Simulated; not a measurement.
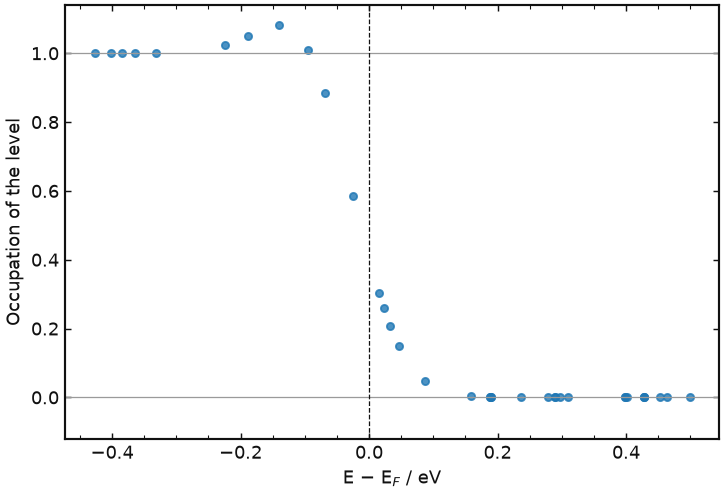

Occupations of the one-electron levels of the k mesh against their energy, from a run on Lu, space group Fd-3m, 2 atoms in the cell, with the program.

**Which smearing scheme was used (Fermi-Dirac, Gaussian, Methfessel-Paxton or cold), and about what width?**

cold (Marzari-Vanderbilt) smearing with a width of 0.1 eV. The occupations overshoot 1 below the Fermi level (up to 1.08) but never turn negative, and they are not symmetric about it.

The run behind this (2 atoms in its input) took 72 s of wall time on one thread of Intel Xeon Platinum 8259CL (Skylake/Cascade Lake). The host was shared, so the time is rough. The program was a development build.
